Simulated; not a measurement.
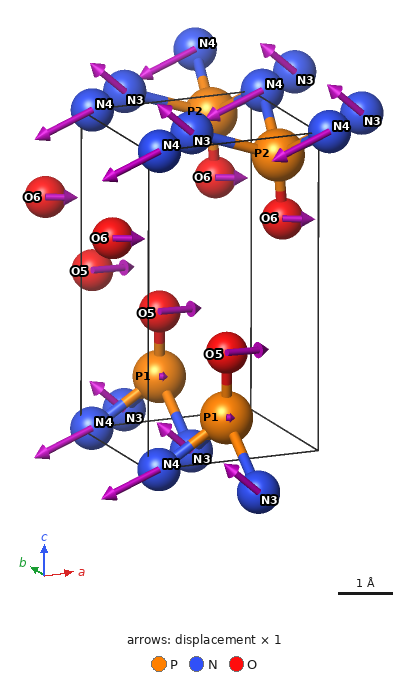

A relaxation of solid PNO (built on the LiBeP-129 type type). The starting structure is drawn; purple arrows show the displacements (the part carried along by the change of the cell is left out), at their true length.

A ball-and-stick model of the cell of the calculation, repeated 1 × 2 × 1 with one cell outlined, seen slightly off an axis.

Case: shaken.

Method: DFT, PBEsol, plane waves, PAW. (plane-wave cutoff 420 eV; k-point mesh 6 × 6 × 4; occupations fermi dirac; smearing width 0.05 eV; no spin polarisation; cell and atoms relaxed; force threshold 0.01 eV/Å; at most 120 steps)

What happened in the run?

Over 28 accepted moves (33 points after the start) the energy falls by 836 meV per atom. Largest force component: 16 eV/Å at the start, 0.0035 eV/Å at the end. The pressure goes from 21.02 to 0.01 GPa. The line search rejected the trial step at point 16 of the run, counted from 0. The SCF was repeated 4 times at an unchanged geometry on a basis and grid sized afresh for the cell, which shifted the energy by 18.2 meV per atom at most. The atom that moves furthest relative to the cell is N4 (1.26 Å roughly along [−3 0 −1]). By element the largest moves are N 1.26 Å, O 0.99 Å, P 0.18 Å. The volume changes by +0.6 %, with a 3.423 → 4.164 Å (+21.6 %), b 3.425 → 2.760 Å (−19.4 %), c 6.126 → 6.285 Å (+2.6 %), α 90.3° → 90.0°, β 89.1° → 90.0°, γ 89.4° → 90.0°. Near-neighbour distances that change, for instance: P1–N4 1.617 → 3.269 Å, P2–N3 1.848 → 3.269 Å, P1–P1 3.425 → 2.760 Å, P1–N4 (another image) 2.210 → 1.751 Å. New near contacts form: P1–N4 (another periodic image) (2.21 → 1.75 Å). Near contacts open: P1–N4 (1.62 → 3.27 Å), P2–N3 (1.85 → 3.27 Å). Bond angles that change, for instance: N3–P2–N4 70.7° → 100.2°, P1–N3–P2 101.7° → 122.5°, N3–P1–O5 136.9° → 116.6°. The space group (tolerance 0.01 Å) goes from P1 (No. 1) to Pmn2_1 (No. 31). The run took 4.6 min on 2 threads of Arm Neoverse V1, with other jobs on the host, peak memory 0.44 GiB.

Limits of the set-up: without a dispersion correction the spacing of layers or molecules that only dispersion holds together is unreliable.
